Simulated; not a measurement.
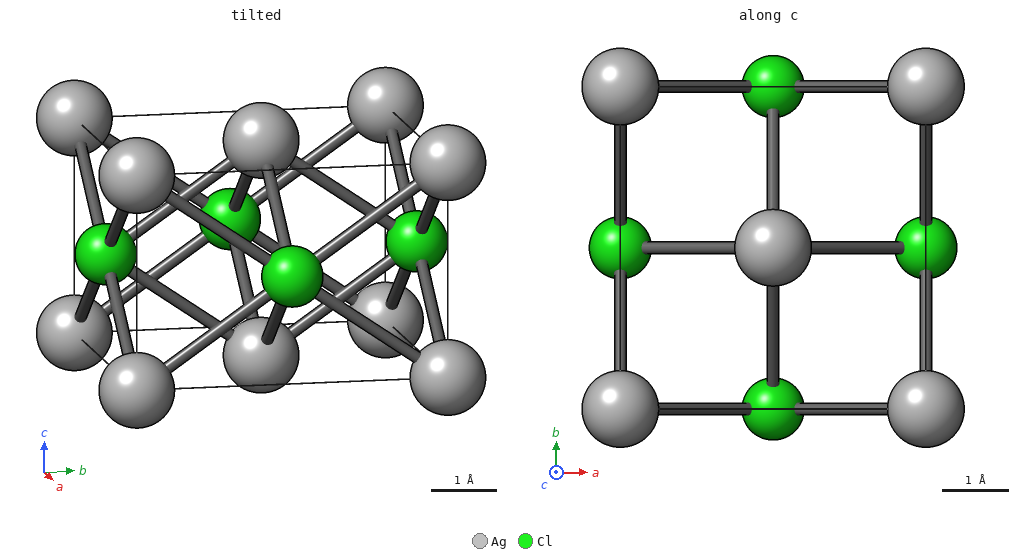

An orthographic ball-and-stick view of the structure, slightly off an axis and along the c axis. The edges of the conventional unit cell are marked.

AgCl, space group Cmmm (No. 65), a = 4.673 Å, b = 4.931 Å, c = 3.396 Å, α = 90.00°, β = 90.00°, γ = 90.00°. Provenance: a structure type filled with these elements by a generator (whether the compound takes this form wasn't checked). The cell was then strained or its atoms displaced on purpose. It went into a calculation with the program.

This one geometry was computed with an electronic-structure code (DFT, plane waves, PAW) at three levels of theory: PBE, HSE06 and r2SCAN. It was relaxed with r2SCAN and then strained.

### Which level gives the highest pressure at this volume, and what does that say about its equilibrium volume?

Highest: PBE (1.7 GPa) and HSE06 (1.4 GPa), which points to the largest equilibrium volume. Lowest, with the smallest volume: r2SCAN (0.1 GPa). Levels within 0.5 GPa of each other can't be told apart.

### How does the band gap change with the level of theory?

PBE: a gap of 0.43 eV, indirect; r2SCAN: a gap of 1.06 eV, indirect; HSE06: a gap of 1.84 eV, indirect.

### Collect the results in a table.

| level | cutoff (eV) | k-mesh of the run's cell | gap (eV) | pressure (GPa) |
| --- | --- | --- | --- | --- |
| PBE | 420 | 8×8×8 | 0.43 | 1.7 |
| HSE06 | 420 | 6×6×6 | 1.84 | 1.4 |
| r2SCAN | 500 | 8×8×8 | 1.06 | 0.1 |

Gaps are taken on the k-mesh, the band path or extra points of each run.

Wall times with 2 atoms in the input: PBE single point, 1.1 s; r2SCAN single point, 3.3 s; HSE06 single point, 29 s. They ran on 4 threads of Arm Neoverse V1. Launch command: `dft run input.yaml --threads 4 --pin off --max-ram 3686MiB --backend cpu --events-out ev --progress --plain --runs-dir out`. The times give a sense of scale, and aren't a controlled comparison. The hosts were shared, and the program was a development build.
